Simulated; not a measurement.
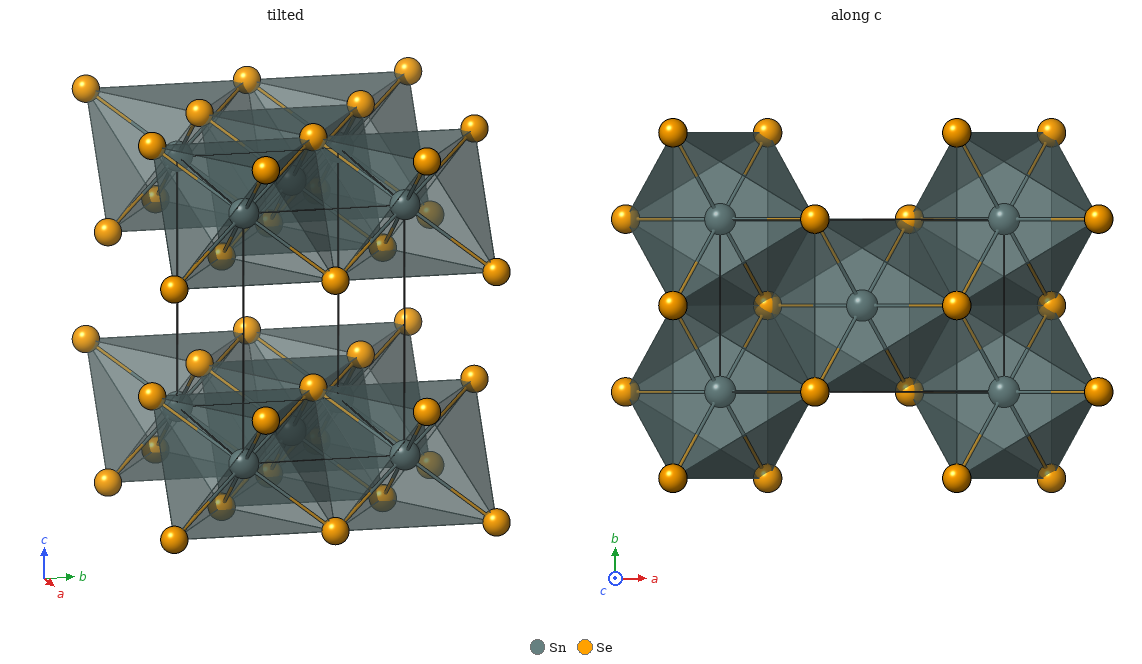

The image is a polyhedral drawing of a crystal, viewed slightly off an axis and along the c axis. The wireframe shows the conventional unit cell. A few atoms beyond the faces are included.

SnSe₂, space group C2/m (No. 12), a = 6.625 Å, b = 4.033 Å, c = 6.227 Å, α = 90.00°, β = 90.00°, γ = 90.00°. It goes back to a structure type filled with these elements by a generator (whether the compound takes this form wasn't checked). The cell was then strained or its atoms displaced on purpose. It was run through an electronic-structure code as a DFT input.

This one geometry was computed with an electronic-structure code (DFT, plane waves, PAW) at three levels of theory: HSE06, PBE and r2SCAN.

Which level gives the highest pressure at this volume, and what does that say about its equilibrium volume?

Highest: PBE (0.5 GPa), which points to the largest equilibrium volume. Lowest, with the smallest volume: HSE06 (-2.2 GPa). Levels within 0.5 GPa of each other can't be told apart.

How does the band gap change with the level of theory?

PBE: a gap of 0.36 eV, indirect; r2SCAN: a gap of 0.62 eV, indirect; HSE06: a gap of 1.09 eV, indirect.

Collect the results in a table.

| level | cutoff (eV) | k-mesh of the run's cell | gap (eV) | pressure (GPa) |
| --- | --- | --- | --- | --- |
| HSE06 | 420 | 6×6×4 | 1.09 | -2.2 |
| PBE | 420 | 12×12×4 | 0.36 | 0.5 |
| r2SCAN | 500 | 12×12×4 | 0.62 | -1.5 |

Gaps are taken on the k-mesh, the band path or extra points of each run.

Wall times with 3 atoms in the input: PBE single point, 5.7 s; r2SCAN single point, 14 s; HSE06 single point, 2.4 min. They ran on 4 threads (processor not recorded). The times give a sense of scale, and aren't a controlled comparison. The program was a development build.
